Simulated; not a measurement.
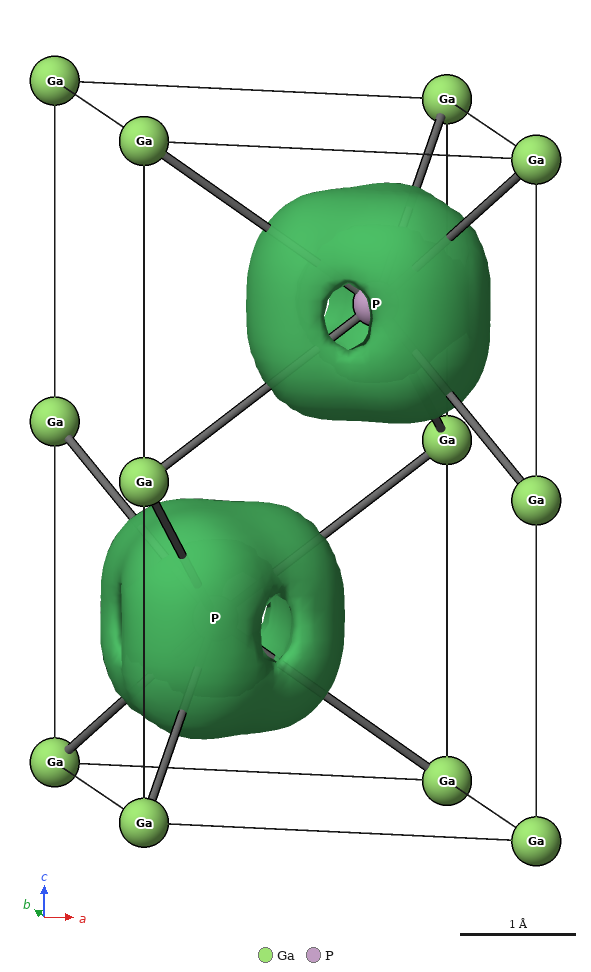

Figure. GaP. Isosurface of the electron localisation function at 0.75 (green), seen slightly off an axis. Core shells and regions of very low density are left out. Sticks mark near contacts.

Space group P6₃/mmc; started from the NiAs prototype, which need not be the ambient phase.

The calculation used an electronic-structure code, DFT, HSE06, plane waves, PAW.

Input file:

```
crystal:
  lattice:
    - [3.5965004571, 0.0, 0.0]
    - [-1.7982502286, 3.1146607606, 0.0]
    - [0.0, 0.0, 6.0305309388]
  atoms:
    - { symbol: Ga, position: [0.0, 0.0, 0.0] }
    - { symbol: Ga, position: [0.0, 0.0, 0.5] }
    - { symbol: P, position: [0.3333333333, 0.6666666667, 0.25] }
    - { symbol: P, position: [0.6666666667, 0.3333333333, 0.75] }
kpoints:
  mp_grid: { grid: [6, 6, 2] }
hamiltonian:
  xc: hse06
scf:
  occupations: { method: fermi_dirac, width: 0.02 }
  n_extra_bands: 5
output:
  forces: true
  stress: true
  eigenvalues: true
  write_density: true
  write_potential: true
  elf: true
  volumetric_format: npy
```

Launched as:

```sh
dft run input.yaml --threads 4 --pin off --max-ram 3686MiB --backend cpu --events-out ev --progress --plain --runs-dir out
```

Below, planes, directions and counts refer to the conventional cell (a = 3.60 Å, b = 3.60 Å, c = 6.03 Å, α = 90.00°, β = 90.00°, γ = 120.00°).

Describe the localisation domains.

The ELF exceeds this value in two regions wrapped around P (the valence shell of each), counted in one cell of 4 atoms. Any copies at cell faces, edges or corners count once.

Values along some short contacts:
Ga–P (2.57 Å): the ELF peaks at about 0.85 in the valence shell of P, 0.9 Å from its nucleus, and is about 0.65 at the midpoint.

Time and hardware: the HSE06 single point behind this (4 atoms in its input) took 22 s (wall time) on 4 threads of Arm Neoverse N1, with a peak memory of 1 GiB. The host was shared, so the time is rough. The program was a development build.
